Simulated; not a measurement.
**Geometry relaxation, with input and output: ZrGe₂ (part 1 of 2)**

ZrGe₂ (6 atoms in the cell), computed with DFT PBEsol, scalar-relativistic, plane waves, PAW, no spin polarisation.

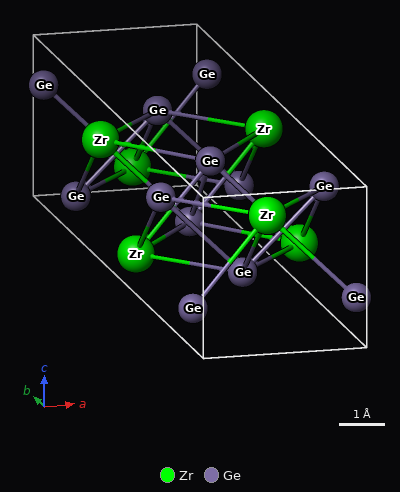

The structure as given in the input (ball-and-stick view of the cell 2 times as large as that of the calculation, set on its symmetry axes, seen slightly off an axis).

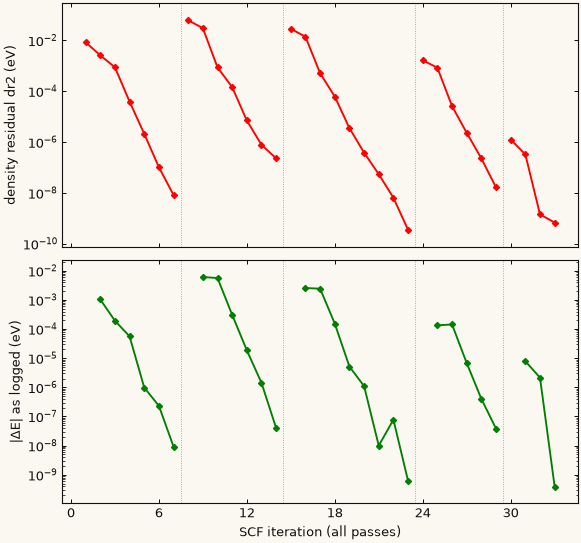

Convergence of the self-consistent field: density residual dr2 and size of the energy change against the SCF iteration. The dotted lines part the SCF passes of the relaxation: geometry steps, rejected trials and re-solves on a re-selected basis. The 5 passes take 4 to 9 iterations each, 33 in all.

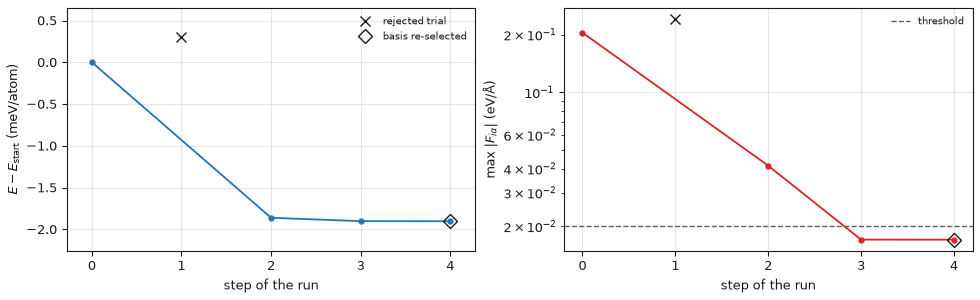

Progress of the relaxation, step by step (the first geometry is step 0 here and step 1 in the log).

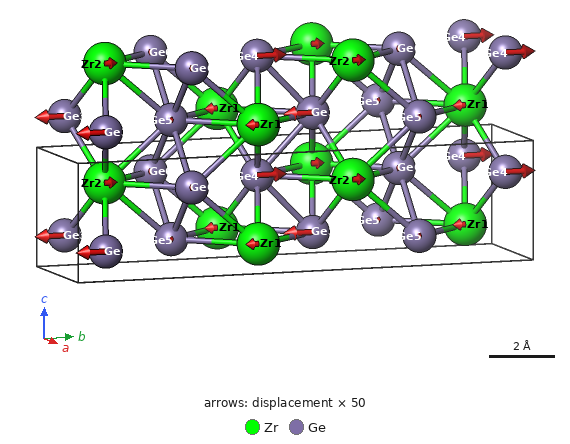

The starting structure with the displacements (without the part carried along by the change of the cell) as red arrows, magnified 50 times (ball-and-stick view of the cell 2 times as large as that of the calculation, set on its symmetry axes, repeated 1 × 1 × 2, seen slightly off an axis). The largest moves relative to the cell, 0.020 Å, are those of Ge3 and Ge4. Largest moves by element: Ge 0.020 Å, Zr 0.009 Å. The drawn cell changes at constant volume: a 3.802 → 3.793 Å (−0.2 %), b 15.004 → 14.918 Å (−0.6 %), c 3.741 → 3.772 Å (+0.8 %). Distances before and after: Ge3–Ge4 2.617 → 2.593 Å, Zr1–Ge3 3.121 → 3.098 Å, Zr1–Ge5 2.900 → 2.880 Å, Zr1–Ge4 2.744 → 2.757 Å. The space group stays Cmcm (No. 63). The energy falls by 1.9 meV per atom in 3 geometry steps. Largest force component: 0.21 eV/Å at the start, 0.017 eV/Å at the end. Pressure: −0.03 GPa at the start and −0.13 GPa at the end. The line search rejected the trial step at point 1 (counted from 0) and went back. A last SCF at the same geometry on a re-selected plane-wave basis shifts the energy by next to nothing (0.0 meV per atom). (Atoms are counted from 1 in the order of the input.)

These pictures come from the run below.

## The input
```yaml
crystal:
  lattice:
    - [1.9009872829, -7.5020195188, 0.0]
    - [1.9009872829, 7.5020195188, 0.0]
    - [0.0, 0.0, 3.740816798]
  atoms:
    - { symbol: Zr, position: [0.604, 0.396, 0.25] }
    - { symbol: Zr, position: [0.396, 0.604, 0.75] }
    - { symbol: Ge, position: [0.939, 0.061, 0.25] }
    - { symbol: Ge, position: [0.061, 0.939, 0.75] }
    - { symbol: Ge, position: [0.25, 0.75, 0.25] }
    - { symbol: Ge, position: [0.75, 0.25, 0.75] }
basis:
  ecutwfc: 420
  ecutrho_ratio: 4
kpoints:
  mp_grid: { grid: [8, 8, 8] }
hamiltonian:
  xc: pbesol
scf:
  occupations: { method: gaussian, width: 0.05 }
output:
  forces: true
  stress: true
  eigenvalues: true
relax:
  f_tol: 0.02
  max_steps: 40
  cell: { stress_tol: 0.2, fix: [volume] }
```

Run as:
```bash
dft run input.yaml --threads 8 --pin off --max-ram 15360MiB --backend cpu --events-out ev --progress --plain --runs-dir out
```

## Log
```
basis.fft_grid_basis auto: the FFT boxes are laid along the combinations [[1, 1, 0], [0, 1, 0], [0, 0, 1]] of the cell's own vectors, 3.802, 7.739 and 3.741 Å long. The dense box has 27×54×27 points. Along the cell's own vectors, as sized, it would have 54×54×27, 2.00 times as many. Of the 8 symmetry operations that the crystal satisfies within crystal.symmetry.tolerance (time reversal apart; of a slab, those that keep its plane) the dense box along the cell's own vectors carries 8, and the one as laid loses 4 of those. basis.fft_grid_basis: typed keeps the cell's own vectors: state it where this run's energies or levels are differenced outside the engine with another run's, or held beside a run that keeps those vectors.
Engine: dft, aarch64-unknown-linux-gnu
Pseudopotentials: kind: paw
Pseudopotential: Zr, paw, valence charge 12, recommended cutoff 420 eV (normal), Zr.paw
Pseudopotential: Ge, paw, valence charge 14, recommended cutoff 420 eV (normal), Ge.paw
Functional definition: PBEsol
  exchange = pbesol_x
  correlation = pbesol_c
Crystal: 6 atoms, lattice volume = 106.697 Å³
Basis set: ecut = 420 eV, 2067 PW (Γ), FFT grids on a1+a2, a2, a3, exchange–correlation on 54×108×54 points (8 copies of the dense FFT grid, shifted against one another)
Bands: 48, of which v1, the nominal top of the filled ones, is band 40 counted from 1 (39 counted from 0)
Symmetry: 8 space group operations
Space group: Cmcm (ITA 63), of the structure as read, at distance tolerance 4.7e-5 Å
k-points: 105 of 512
Non-local potential: Zr, projectors of the file, l = 0: 3, l = 1: 2, l = 2: 2, l = 3: 2
Non-local potential: Ge, projectors of the file, l = 0: 2, l = 1: 2, l = 2: 3, l = 3: 1
PAW form: soft (Blöchl's): semilocal exchange-correlation on the pseudo side does not see the compensation charge
PAW frozen core: Zr, regenerated for the run's functional, and the local potential with it (the file was generated under x = pbe(κ = 0.804, μ = 0.2195149727645171), c = pbe(β = 0.06672455060314922))
PAW frozen core: Ge, regenerated for the run's functional, and the local potential with it (the file was generated under x = pbe(κ = 0.804, μ = 0.2195149727645171), c = pbe(β = 0.06672455060314922))
PAW one-centre angular grid: Zr, 590 points (default); XC on 64 Gauss nodes
PAW one-centre angular grid: Ge, 590 points (default); XC on 64 Gauss nodes
Initial density: superposition of atomic densities (neutral atoms: chi_scale 0, normalization atom), corrected by the library's trained network
Initial wavefunctions: pseudopotential atomic-orbital guess
Functional: x = pbesol(κ = 0.804, μ = 0.12345679012345678), c = pbesol(β = 0.046)
SCF iter   1: F=—  HF=-25275.455194 eV  |F-HF|=—  |Δ(HF+E_count)|=         —  Δρ=3.29e-3  dr2=8.46e-3  ethr=1.77e-3  ⟨swp⟩=6.2  Hψ=19811  notcnv=0  defer=9
preconditioner: auto → Kerker (q_TF=auto, 2.600 Å⁻¹)  [metal: Δε(μ)=0.033 eV  Ē_g=20.924 eV  σ=0.050 eV  W_gap=0.35  n_scr=32 (ndim 8)  ℏωp=31.3 eV  f_vac=0.000  D(μ)=2.15/eV (n_scr^D=14)]
SCF iter   2: F=—  HF=-25275.454152 eV  |F-HF|=—  |Δ(HF+E_count)|=   1.04e-3  Δρ=1.73e-3  dr2=2.60e-3  ethr=1.06e-5  ⟨swp⟩=2.0  Hψ=8891  notcnv=0  defer=29
SCF iter   3: F=—  HF=-25275.454345 eV  |F-HF|=—  |Δ(HF+E_count)|=   1.93e-4  Δρ=8.22e-4  dr2=8.74e-4  ethr=3.25e-6  ⟨swp⟩=1.0  Hψ=4821  notcnv=0  defer=29
SCF iter   4: F=—  HF=-25275.454288 eV  |F-HF|=—  |Δ(HF+E_count)|=   5.65e-5  Δρ=1.57e-4  dr2=3.93e-5  ethr=1.09e-6  ⟨swp⟩=2.0  Hψ=5790  notcnv=0  defer=29
SCF iter   5: F=—  HF=-25275.454287 eV  |F-HF|=—  |Δ(HF+E_count)|=   9.85e-7  Δρ=2.54e-5  dr2=2.12e-6  ethr=4.91e-8  ⟨swp⟩=2.0  Hψ=5920  notcnv=0  defer=29
SCF iter   6: F=—  HF=-25275.454287 eV  |F-HF|=—  |Δ(HF+E_count)|=   2.32e-7  Δρ=7.78e-6  dr2=1.03e-7  ethr=2.65e-9  ⟨swp⟩=2.0  Hψ=6289  notcnv=0  defer=29
SCF iter   7: F=-25275.454287 eV  HF=-25275.454287 eV  |F-HF|=7.00e-9  |Δ(HF+E_count)|=   9.28e-9  Δρ=2.13e-6  dr2=8.28e-9  ethr=1.25e-10  ⟨swp⟩=7.8  Hψ=17526  notcnv=0
SCF 1 converged in 7 iterations: F = -25275.454287 eV  dr2 = 8.28e-9
  greatest PAW one-centre occupation: 0.998 electrons in one spin orbital (limit 2), on the Ge atom at site 5 (counted from 0), in its partial waves of l = 2
relax step   1: F+E_penalty+E_count = -25275.45428714 eV  Δ(F+E_penalty+E_count) = +0.000e0 eV  max|allowed force component| = 2.051e-1 eV/Å  Δτ_max = 0.0000 Å  P = -0.028 GPa  Ω = 106.697 Å³  fix = [volume]  reactions: volume -0.028 GPa  (7 SCF iters, dr2 threshold 1.00e-7 eV, accepted)
Basis set: ecut = 420 eV, 2075 PW (Γ), FFT grids on a1+a2, a2, a3, exchange–correlation on 54×108×54 points (8 copies of the dense FFT grid, shifted against one another)
Initial density: handed on by an earlier stage of this run
Initial wavefunctions: those handed on with the density
iter 1 solved again at ethr=7.95e-5 eV; its pass at ethr=3.10e-3 eV (dr2=6.36e-2 eV) is discarded
SCF iter   1: F=—  HF=-25275.464524 eV  |F-HF|=—  |Δ(HF+E_count)|=         —  Δρ=3.32e-3  dr2=6.21e-2  ethr=7.95e-5  ⟨swp⟩=1.2  Hψ=22391  notcnv=0
preconditioner: auto → Kerker (q_TF=auto, 2.600 Å⁻¹)  [metal: Δε(μ)=0.001 eV  Ē_g=20.978 eV  σ=0.050 eV  W_gap=0.01  n_scr=32 (ndim 8)  ℏωp=31.3 eV  f_vac=0.000  D(μ)=2.53/eV (n_scr^D=14)]
SCF iter   2: F=—  HF=-25275.458428 eV  |F-HF|=—  |Δ(HF+E_count)|=   6.10e-3  Δρ=2.19e-3  dr2=3.03e-2  ethr=7.77e-5  ⟨swp⟩=1.0  Hψ=5040  notcnv=0
SCF iter   3: F=—  HF=-25275.452799 eV  |F-HF|=—  |Δ(HF+E_count)|=   5.63e-3  Δρ=6.63e-4  dr2=8.68e-4  ethr=3.79e-5  ⟨swp⟩=2.0  Hψ=6033  notcnv=0
SCF iter   4: F=—  HF=-25275.452491 eV  |F-HF|=—  |Δ(HF+E_count)|=   3.08e-4  Δρ=3.19e-4  dr2=1.45e-4  ethr=1.09e-6  ⟨swp⟩=2.0  Hψ=8404  notcnv=0
SCF iter   5: F=—  HF=-25275.452472 eV  |F-HF|=—  |Δ(HF+E_count)|=   1.87e-5  Δρ=6.77e-5  dr2=7.08e-6  ethr=1.81e-7  ⟨swp⟩=2.9  Hψ=8393  notcnv=0
SCF iter   6: F=—  HF=-25275.452471 eV  |F-HF|=—  |Δ(HF+E_count)|=   1.42e-6  Δρ=2.31e-5  dr2=7.81e-7  ethr=8.85e-9  ⟨swp⟩=2.0  Hψ=7789  notcnv=0
SCF iter   7: F=-25275.452470 eV  HF=-25275.452471 eV  |F-HF|=6.43e-7  |Δ(HF+E_count)|=   4.02e-8  Δρ=1.47e-5  dr2=2.28e-7  ethr=7.50e-10  ⟨swp⟩=5.5  Hψ=18917  notcnv=0
SCF 2 converged in 7 iterations: F = -25275.452470 eV  dr2 = 2.28e-7
relax step   2: F+E_penalty+E_count = -25275.45247024 eV  Δ(F+E_penalty+E_count) = +1.817e-3 eV  max|allowed force component| = 2.430e-1 eV/Å  Δτ_max = 0.0223 Å  P = -0.241 GPa  Ω = 106.697 Å³  energy of the carried Pulay correction = -1.044e-17 eV  fix = [volume]  (7 SCF iters, dr2 threshold 6.00e-7 eV, rejected (line search))
iter 1 solved again at ethr=3.58e-5 eV; its pass at ethr=3.10e-3 eV (dr2=2.87e-2 eV) is discarded
SCF iter   1: F=—  HF=-25275.470608 eV  |F-HF|=—  |Δ(HF+E_count)|=         —  Δρ=1.97e-3  dr2=2.86e-2  ethr=3.58e-5  ⟨swp⟩=1.4  Hψ=21862  notcnv=0
preconditioner: auto → Kerker (q_TF=auto, 2.600 Å⁻¹)  [metal: Δε(μ)=0.010 eV  Ē_g=20.973 eV  σ=0.050 eV  W_gap=0.11  n_scr=32 (ndim 8)  ℏωp=31.3 eV  f_vac=0.000  D(μ)=2.51/eV (n_scr^D=14)]
SCF iter   2: F=—  HF=-25275.468048 eV  |F-HF|=—  |Δ(HF+E_count)|=   2.56e-3  Δρ=1.30e-3  dr2=1.39e-2  ethr=3.58e-5  ⟨swp⟩=1.0  Hψ=5040  notcnv=0
SCF iter   3: F=—  HF=-25275.465619 eV  |F-HF|=—  |Δ(HF+E_count)|=   2.43e-3  Δρ=4.35e-4  dr2=5.11e-4  ethr=1.74e-5  ⟨swp⟩=2.0  Hψ=5807  notcnv=0
SCF iter   4: F=—  HF=-25275.465465 eV  |F-HF|=—  |Δ(HF+E_count)|=   1.54e-4  Δρ=2.12e-4  dr2=6.16e-5  ethr=6.39e-7  ⟨swp⟩=2.0  Hψ=8406  notcnv=0
SCF iter   5: F=—  HF=-25275.465460 eV  |F-HF|=—  |Δ(HF+E_count)|=   5.14e-6  Δρ=4.59e-5  dr2=3.54e-6  ethr=7.70e-8  ⟨swp⟩=3.0  Hψ=8624  notcnv=0
SCF iter   6: F=—  HF=-25275.465459 eV  |F-HF|=—  |Δ(HF+E_count)|=   1.10e-6  Δρ=1.48e-5  dr2=3.82e-7  ethr=4.42e-9  ⟨swp⟩=2.0  Hψ=8016  notcnv=0
SCF iter   7: F=—  HF=-25275.465459 eV  |F-HF|=—  |Δ(HF+E_count)|=   1.00e-8  Δρ=7.95e-6  dr2=5.44e-8  ethr=4.78e-10  ⟨swp⟩=2.0  Hψ=8404  notcnv=0
SCF iter   8: F=—  HF=-25275.465458 eV  |F-HF|=—  |Δ(HF+E_count)|=   7.77e-8  Δρ=2.38e-6  dr2=6.44e-9  ethr=6.79e-11  ⟨swp⟩=2.0  Hψ=8406  notcnv=0
SCF iter   9: F=-25275.465458 eV  HF=-25275.465458 eV  |F-HF|=2.11e-10  |Δ(HF+E_count)|=  6.18e-10  Δρ=5.18e-7  dr2=3.53e-10  ethr=1.20e-12  ⟨swp⟩=4.1  Hψ=15232  notcnv=0
SCF 3 converged in 9 iterations: F = -25275.465458 eV  dr2 = 3.53e-10
relax step   3: F+E_penalty+E_count = -25275.46545843 eV  Δ(F+E_penalty+E_count) = -1.117e-2 eV  max|allowed force component| = 4.149e-2 eV/Å  Δτ_max = 0.0223 Å  P = -0.152 GPa  Ω = 106.697 Å³  energy of the carried Pulay correction = +6.960e-18 eV  fix = [volume]  reactions: volume -0.152 GPa  (9 SCF iters, accepted)
iter 1 solved again at ethr=2.06e-6 eV; its pass at ethr=3.10e-3 eV (dr2=1.65e-3 eV) is discarded
```

Time and hardware: the PBEsol fixed-volume relaxation behind this (6 atoms in its input) took 24 s on 8 threads of Arm Neoverse V2, with a peak memory of 0.85 GiB. The host was shared, so the time is rough. The program was a development build.
